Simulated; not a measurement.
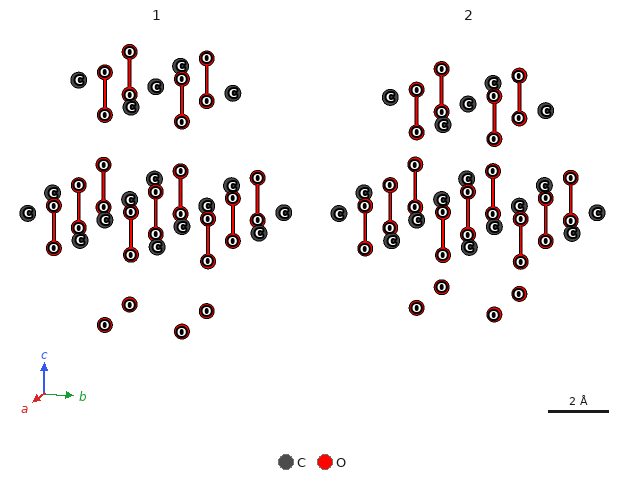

Two geometries of crystalline CO2 (built on the CrSi2-139 type type), drawn at one scale. One is the start of a relaxation, the other its converged end. The picture is a ball-and-stick view of the atoms within 5.0 Å of the atom that moves most (axes of the conventional cell (2 times the calculation's cell)), seen slightly off an axis. Lengths and directions refer to the drawn axes.

Theory: DFT, r2SCAN+rVV10, plane waves, PAW. (plane-wave cutoff 500 eV; k-point mesh 12 × 12 × 12; occupations fermi dirac; smearing width 0.03 eV; no spin polarisation; cell and atoms relaxed; force threshold 0.01 eV/Å; at most 120 steps)

**Which geometry has the lower energy?**

Structure 2 is the relaxed one. The energy falls by 60.9 meV per cell of the calculation in 6 accepted moves (9 points after the start). The largest force component goes from 0.22 to 0.00015 eV/Å. The pressure goes from 1.88 to 0.00 GPa. The line search rejected the trial step at point 4 of the run, counted from 0. The SCF was repeated twice at an unchanged geometry on a basis and grid sized afresh for the cell, which shifted the energy by 4.0 meV per cell of the calculation at most. The largest moves relative to the cell, 0.10 Å, are those of O atoms. C stays in place. Cell: a = b 2.702 → 2.724 Å (+0.8 %), c 8.744 → 7.554 Å (−13.6 %). Volume −12.2 %. Near-neighbour distances that change, for instance: O–O 1.475 → 1.481 Å. The space group stays I4/mmm (No. 139). The run took 49 s on 2 threads of Arm Neoverse V1, with other jobs on the host, peak memory 0.48 GiB.
